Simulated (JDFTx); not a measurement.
# CoO: geometry relaxation (part 1 of 3)

- system: CoO (2 atoms in the cell)
- method: Kohn-Sham DFT of a periodic cell, RPBE, SG15-PBE-1.2, spin-polarised (JDFTx 1.7.0 (patched build))

The structure was built on a prototype by a generator; it need not be a known phase.

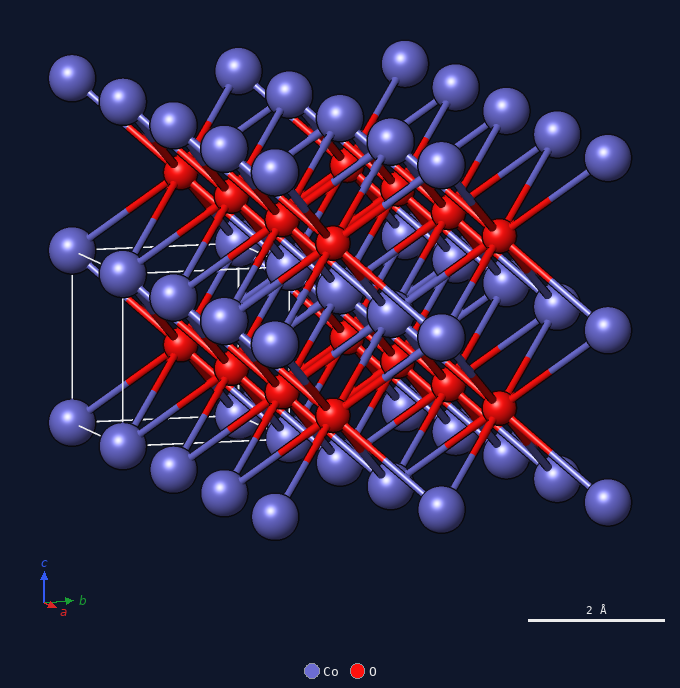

*The starting structure (ball-and-stick view of the cell of the calculation, repeated 4 × 2 × 2, seen slightly off an axis).*

Near neighbours in the crystal (not all of them lie inside the picture): Co has 8 O at 2.23 Å; O has 8 Co at 2.23 Å.

Key numbers:

- outcome: converged
- space group (tolerance 0.01 Å): Pm-3m (221)
- electrons treated: 23
- free energy: −4121.4181 eV
- Fermi energy: 15.646 eV
- gap on the k-point mesh: none (metallic)
- net moment of the cell (fixed by the input): 2.00 μB
- integrated absolute moment: 2.04 μB
- pressure: 0.00 GPa
- final volume: 18.01 Å³
- largest force (length of the vector) at the end: under 0.001 eV/Å
- final cell: a = 2.621 Å, b = 2.621 Å, c = 2.621 Å, α = 90.00°, β = 90.00°, γ = 90.00°
- hardware: 1 thread of Arm Neoverse V1, 24 GiB of memory available, shared host
- wall time: 4.4 min
- peak memory: 0.11 GiB

The settings depart from the standard set-up of this series, which can bear on the numbers. Notes on the run: WARNING: filled levels still moved by 2.5e-03 Eh in the last cycle and may be farther than that from their end: converge the SCF further; WARNING: filled levels still moved by 8.0e-04 Eh in the last cycle and may be farther than that from their end: converge the SCF further; WARNING: filled levels still moved by 6.1e-04 Eh in the last cycle and may be farther than that from their end: converge the SCF further. Points of doubt noted for this run: coarse mesh; random start loses moments.

The input:
```
lattice \
    4.8575907220     0.0000000000     0.0000000000 \
    0.0000000000     4.8575907220     0.0000000000 \
    0.0000000000     0.0000000000     4.8575907220
coords-type Lattice
ion Co     0.0000000000     0.0000000000     0.0000000000 1
ion O      0.5000000000     0.5000000000     0.5000000000 1

ion-species pseudo/Co.upf
ion-species pseudo/O.upf
elec-cutoff 50 400
elec-ex-corr gga-x-rpbe gga-c-pbe
kpoint-folding 3 3 3
elec-smearing Gauss 0.00091873305
elec-n-bands 19
spintype z-spin
initial-magnetic-moments Co 2
elec-initial-magnetization 2 yes
electronic-SCF nIterations 100 energyDiffThreshold 1e-10
electronic-minimize nIterations 30 energyDiffThreshold 1e-7
forces-output-coords Cartesian
lattice-minimize nIterations 30 energyDiffThreshold 1e-7

dump-name run.$VAR
dump End Ecomponents EigStats BandEigs Kpoints Forces Stress ElecDensity
```

Launch command:
```bash
jdftx -c 1 -i CoO.in -o CoO.out
```

What the program printed:
```
*************** JDFTx 1.7.0 (patched build) ***************

Input parsed successfully to the following command list (including defaults):
[... the input with its defaults ...]

---------- Setting up symmetries ----------

Found 48 point-group symmetries of the bravais lattice
Found 48 space-group symmetries with basis
Applied RMS atom displacement 0 bohrs to make symmetries exact.

---------- Initializing the Grid ----------
R =
[      4.85759            0            0  ]
[            0      4.85759            0  ]
[            0            0      4.85759  ]
unit cell volume = 114.621
G =
[    1.29348          0          0  ]
[          0    1.29348          0  ]
[          0          0    1.29348  ]
Minimum fftbox size, Smin = [  44  44  44  ]
Chosen fftbox size, S = [  48  48  48  ]

---------- Initializing tighter grid for wavefunction operations ----------
R =
[      4.85759            0            0  ]
[            0      4.85759            0  ]
[            0            0      4.85759  ]
unit cell volume = 114.621
G =
[    1.29348          0          0  ]
[          0    1.29348          0  ]
[          0          0    1.29348  ]
Minimum fftbox size, Smin = [  32  32  32  ]
Chosen fftbox size, S = [  32  32  32  ]

---------- Exchange Correlation functional ----------
Initialized LibXC exchange functional 'Hammer, Hansen, and Norskov'
Initialized LibXC correlation functional 'Perdew, Burke & Ernzerhof'

---------- Setting up pseudopotentials ----------
Width of ionic core gaussian charges (only for fluid interactions / plotting) set to 0

Reading pseudopotential file 'pseudo/Co.upf':
  'Co' pseudopotential, 'PBE' functional
  Generated using ONCVPSP code by D. R. Hamann
  17 valence electrons, 0 orbitals, 6 projectors, 602 radial grid points, with lMax = 2
  Core radius for overlap checks: 1.94 bohrs.

Reading pseudopotential file 'pseudo/O.upf':
  'O' pseudopotential, 'PBE' functional
  Generated using ONCVPSP code by D. R. Hamann
  6 valence electrons, 0 orbitals, 4 projectors, 602 radial grid points, with lMax = 1
  Core radius for overlap checks: 1.29 bohrs.

Initialized 2 species with 2 total atoms.

Folded 1 k-points by 3x3x3 to 27 k-points.

---------- Setting up k-points, bands, fillings ----------
Reduced to 4 k-points under symmetry.
Computing the number of bands and number of electrons
Calculating initial fillings.
nElectrons:  23.000000   nBands: 19   nStates: 8

----- Setting up reduced wavefunction bases (one per k-point) -----
average nbasis = 1932.556 , ideal nbasis = 1935.583

---------- Setting up ewald sum ----------
Optimum gaussian width for ewald sums = 1.726471 bohr.
Real space sum over 1331 unit cells with max indices [  5  5  5  ]
Reciprocal space sum over 2197 terms with max indices [  6  6  6  ]

---------- Allocating electronic variables ----------
Initializing wave functions:  (No orbitals for LCAO)  bandwidth-limited random numbers

--------- Lattice Minimization ---------

Setting the auxilliary hamiltonian equal to the subspace hamiltonian.

-------- Electronic minimization -----------
Will mix electronic density at each iteration.
	FillingsUpdate:  mu: +1.676938278  nElectrons: 23.000000  magneticMoment: [ Abs: 2.00000  Tot: +2.00000 ]
	FillingsUpdate:  mu: +0.257046895  nElectrons: 23.000000  magneticMoment: [ Abs: 2.00000  Tot: +2.00000 ]
SCF: Cycle:  0   F: -134.300119070396732   dF: -3.953e+01   |Residual|: 5.358e+00   |deigs|: 3.250e+00
	FillingsUpdate:  mu: +0.110689637  nElectrons: 23.000000  magneticMoment: [ Abs: 2.11992  Tot: +2.00000 ]
SCF: Cycle:  1   F: -142.832236346621272   dF: -8.532e+00   |Residual|: 4.320e+00   |deigs|: 1.359e+00
	FillingsUpdate:  mu: +0.937302906  nElectrons: 23.000000  magneticMoment: [ Abs: 3.62215  Tot: +2.00000 ]
SCF: Cycle:  2   F: -149.053652261242718   dF: -6.221e+00   |Residual|: 1.291e+00   |deigs|: 1.772e+00
	FillingsUpdate:  mu: +0.605721128  nElectrons: 23.000000  magneticMoment: [ Abs: 3.89119  Tot: +2.00000 ]
SCF: Cycle:  3   F: -149.036201618426247   dF: +1.745e-02   |Residual|: 9.233e-01   |deigs|: 3.815e-01
	FillingsUpdate:  mu: +0.921580211  nElectrons: 23.000000  magneticMoment: [ Abs: 4.82183  Tot: +2.00000 ]
SCF: Cycle:  4   F: -149.491040407120863   dF: -4.548e-01   |Residual|: 8.502e-01   |deigs|: 3.445e-01
	FillingsUpdate:  mu: +0.724430064  nElectrons: 23.000000  magneticMoment: [ Abs: 4.70720  Tot: +2.00000 ]
SCF: Cycle:  5   F: -150.686951509772427   dF: -1.196e+00   |Residual|: 1.037e+00   |deigs|: 2.459e-01
	FillingsUpdate:  mu: +0.721371714  nElectrons: 23.000000  magneticMoment: [ Abs: 4.63984  Tot: +2.00000 ]
SCF: Cycle:  6   F: -150.658584043350913   dF: +2.837e-02   |Residual|: 1.147e+00   |deigs|: 1.119e-02
	FillingsUpdate:  mu: +0.782284208  nElectrons: 23.000000  magneticMoment: [ Abs: 4.56106  Tot: +2.00000 ]
SCF: Cycle:  7   F: -149.976661353852677   dF: +6.819e-01   |Residual|: 1.906e-01   |deigs|: 2.162e-01
	FillingsUpdate:  mu: +0.858373216  nElectrons: 23.000000  magneticMoment: [ Abs: 4.86685  Tot: +2.00000 ]
SCF: Cycle:  8   F: -149.957049257317976   dF: +1.961e-02   |Residual|: 1.478e-01   |deigs|: 6.824e-02
	FillingsUpdate:  mu: +0.850121628  nElectrons: 23.000000  magneticMoment: [ Abs: 4.86522  Tot: +2.00000 ]
SCF: Cycle:  9   F: -149.957386226627392   dF: -3.370e-04   |Residual|: 1.041e-01   |deigs|: 2.293e-02
	FillingsUpdate:  mu: +0.834832455  nElectrons: 23.000000  magneticMoment: [ Abs: 4.88606  Tot: +2.00000 ]
[... 80 further cycles ...]
SCF: Cycle: 90   F: -150.256900888731622   dF: -1.460e-02   |Residual|: 5.371e-02   |deigs|: 3.410e-03
	FillingsUpdate:  mu: +0.794366260  nElectrons: 23.000000  magneticMoment: [ Abs: 4.36900  Tot: +2.00000 ]
SCF: Cycle: 91   F: -150.247401316003902   dF: +9.500e-03   |Residual|: 4.565e-02   |deigs|: 1.829e-03
	FillingsUpdate:  mu: +0.792432992  nElectrons: 23.000000  magneticMoment: [ Abs: 4.36682  Tot: +2.00000 ]
SCF: Cycle: 92   F: -150.276871894675139   dF: -2.947e-02   |Residual|: 6.818e-02   |deigs|: 6.882e-03
	FillingsUpdate:  mu: +0.792323440  nElectrons: 23.000000  magneticMoment: [ Abs: 4.36680  Tot: +2.00000 ]
SCF: Cycle: 93   F: -150.281893286492362   dF: -5.021e-03   |Residual|: 6.870e-02   |deigs|: 1.541e-04
	FillingsUpdate:  mu: +0.788483025  nElectrons: 23.000000  magneticMoment: [ Abs: 4.37057  Tot: +2.00000 ]
SCF: Cycle: 94   F: -150.422372402389612   dF: -1.405e-01   |Residual|: 2.043e-01   |deigs|: 1.609e-02
	FillingsUpdate:  mu: +0.792821476  nElectrons: 23.000000  magneticMoment: [ Abs: 4.36983  Tot: +2.00000 ]
SCF: Cycle: 95   F: -150.288848591931469   dF: +1.335e-01   |Residual|: 7.323e-02   |deigs|: 1.596e-02
	FillingsUpdate:  mu: +0.792407482  nElectrons: 23.000000  magneticMoment: [ Abs: 4.37508  Tot: +2.00000 ]
SCF: Cycle: 96   F: -150.307107904105493   dF: -1.826e-02   |Residual|: 9.766e-02   |deigs|: 5.393e-03
	FillingsUpdate:  mu: +0.795390443  nElectrons: 23.000000  magneticMoment: [ Abs: 4.36861  Tot: +2.00000 ]
SCF: Cycle: 97   F: -150.239375448421185   dF: +6.773e-02   |Residual|: 3.362e-02   |deigs|: 1.657e-02
	FillingsUpdate:  mu: +0.794955306  nElectrons: 23.000000  magneticMoment: [ Abs: 4.36948  Tot: +2.00000 ]
SCF: Cycle: 98   F: -150.238765506842157   dF: +6.099e-04   |Residual|: 4.121e-02   |deigs|: 2.514e-03
	FillingsUpdate:  mu: +0.794528027  nElectrons: 23.000000  magneticMoment: [ Abs: 4.37321  Tot: +2.00000 ]
SCF: Cycle: 99   F: -150.259888454004454   dF: -2.112e-02   |Residual|: 5.774e-02   |deigs|: 4.335e-03
SCF: None of the convergence criteria satisfied after 100 iterations.

WARNING: filled levels still moved by 2.5e-03 Eh in the last cycle and may be farther than that from their end: converge the SCF further.
Setting wave functions to eigenvectors of Hamiltonian
# Lattice vectors:
R =
[      4.85759            0            0  ]
[            0      4.85759            0  ]
[            0            0      4.85759  ]
unit cell volume = 114.621

# Strain tensor in Cartesian coordinates:
[            0            0            0  ]
[            0            0            0  ]
[            0            0            0  ]

# Stress tensor in Cartesian coordinates [Eh/a0^3]:
[  -0.00567718            0            0  ]
[            0  -0.00567718            0  ]
[            0            0  -0.00567718  ]

# Ionic positions in lattice coordinates:
ion Co   0.000000000000000   0.000000000000000   0.000000000000000 1
ion O   0.500000000000000   0.500000000000000   0.500000000000000 1

# Forces in Cartesian coordinates:
force Co   0.000000000000000   0.000000000000000   0.000000000000000 1
force O   0.000000000000000   0.000000000000000  -0.000000000000000 1

# Energy components:
   Eewald =     -111.7546414315756778
       EH =       36.7807398237788092
     Eloc =      -80.5920056205070949
      Enl =      -47.0189740215060965
      Exc =      -17.3660873134998752
       KE =       69.6914262911552669
-------------------------------------
     Etot =     -150.2595422721546470
       TS =        0.0003461818497959
-------------------------------------
        F =     -150.2598884540044537

LatticeMinimize: Iter:   0  F: -150.259888454004454  |grad|_K:  2.320e-01

-------- Electronic minimization -----------
Will mix electronic density at each iteration.
	FillingsUpdate:  mu: +0.794528027  nElectrons: 23.000000  magneticMoment: [ Abs: 4.54128  Tot: +2.17007 ]
	FillingsUpdate:  mu: +0.539515812  nElectrons: 23.000000  magneticMoment: [ Abs: 4.18538  Tot: +2.00000 ]
SCF: Cycle:  0   F: -150.898853730103269   dF: -7.906e-01   |Residual|: 1.184e+00   |deigs|: 1.527e-01
	FillingsUpdate:  mu: +0.526475478  nElectrons: 23.000000  magneticMoment: [ Abs: 2.82861  Tot: +2.00000 ]
SCF: Cycle:  1   F: -151.398116158549669   dF: -4.993e-01   |Residual|: 3.588e-01   |deigs|: 1.174e-01
	FillingsUpdate:  mu: +0.552551438  nElectrons: 23.000000  magneticMoment: [ Abs: 2.19241  Tot: +2.00000 ]
[... 96 further cycles ...]
SCF: Cycle: 98   F: -151.458713435491234   dF: +9.860e-06   |Residual|: 1.851e-02   |deigs|: 1.558e-04
	FillingsUpdate:  mu: +0.556789131  nElectrons: 23.000000  magneticMoment: [ Abs: 2.04890  Tot: +2.00000 ]
SCF: Cycle: 99   F: -151.458776459350531   dF: -6.302e-05   |Residual|: 9.823e-03   |deigs|: 7.207e-04
SCF: None of the convergence criteria satisfied after 100 iterations.

WARNING: filled levels still moved by 8.0e-04 Eh in the last cycle and may be farther than that from their end: converge the SCF further.
Setting wave functions to eigenvectors of Hamiltonian
# Lattice vectors:
R =
[      4.99155            0            0  ]
[            0      4.99155            0  ]
[            0            0      4.99155  ]
unit cell volume = 124.367

# Strain tensor in Cartesian coordinates:
[    0.0275774            0            0  ]
[            0    0.0275774            0  ]
[            0            0    0.0275774  ]

# Stress tensor in Cartesian coordinates [Eh/a0^3]:
[  0.000122991            0            0  ]
[            0  0.000122991            0  ]
[            0            0  0.000122991  ]

# Ionic positions in lattice coordinates:
ion Co   0.000000000000000   0.000000000000000   0.000000000000000 1
ion O   0.500000000000000   0.500000000000000   0.500000000000000 1

# Forces in Cartesian coordinates:
force Co  -0.000000000000000  -0.000000000000000  -0.000000000000000 1
force O   0.000000000000000  -0.000000000000000  -0.000000000000000 1

# Energy components:
   Eewald =     -108.7554491349390133
       EH =       38.2413367964618232
     Eloc =      -86.2061020153801678
      Enl =      -46.9719023576968837
      Exc =      -17.3442443491210305
       KE =       69.5784256630862501
-------------------------------------
     Etot =     -151.4579353975890115
       TS =        0.0008410617615123
-------------------------------------
        F =     -151.4587764593505312

LatticeMinimize: Iter:   1  F: -151.458776459350531  |grad|_K:  5.454e-03  alpha:  1.000e+00  linmin:  1.000e+00
```
